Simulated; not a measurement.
System: LiGaO₂, space group R-3m (No. 166) (cell built by us, not taken from a database).

Input of the run:
```
crystal:
  lattice:
    - [1.4562834121, 0.84078562, 4.811476852]
    - [-1.4562834121, 0.84078562, 4.811476852]
    - [0.0, -1.68157124, 4.811476852]
  atoms:
    - { symbol: Li, position: [1.0, 0.0, 0.0] }
    - { symbol: Ga, position: [0.5, 0.5, 0.5] }
    - { symbol: O, position: [0.241882358, 0.241882358, 0.241882358] }
    - { symbol: O, position: [0.758117642, 0.758117642, 0.758117642] }
kpoints:
  mp_grid: { grid: [8, 8, 8] }
hamiltonian:
  xc: pbesol
scf:
  occupations: { method: fixed }
phonons:
  method: dfpt
  dielectric: true
  qpoints: [[0, 0, 0]]
  rigid_motions: translations
```

Launched with:
```bash
dft run input.yaml --threads 2 --pin off --max-ram 2211MiB --backend cpu --events-out ev --progress --plain --runs-dir out
```

Computed with an electronic-structure code: perturbation theory at the zone centre of a relaxed insulator, optical modes (intensities summed over a level), dielectric tensors and Born charges, a negative frequency is imaginary, spin-unpolarised plane waves. Level: PBEsol.

- periodic directions: 3
- potentials: PAW
- wave cutoff: 420 eV
- k mesh: 8×8×8

Describe the result: the infrared spectrum of the zone-centre phonons.

The strongest infrared line is at 324.3 cm⁻¹, followed by 335.7 (44 % of it) and 208.6 (13 % of it).

```tsv
frequency (cm⁻¹)	degeneracy	infrared ((debye/Å)²/amu)
208.6	2	4.92
324.3	2	38.3
335.7	1	17
335.8	2	0
536.5	1	0.168
566.9	1	0
```

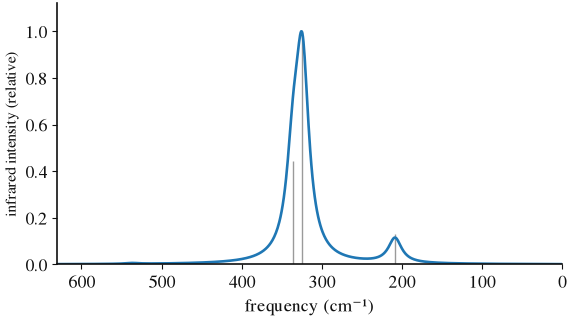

Lines are broadened by Lorentzians of 20 cm⁻¹ full width; the spectrum is scaled to its strongest line. These are zero-field (TO) frequencies; inactive modes don't show.

The PBEsol phonon run behind this took 2.9 min of wall time on 2 threads of Arm Neoverse N1. The host was shared, and the program was a development build.
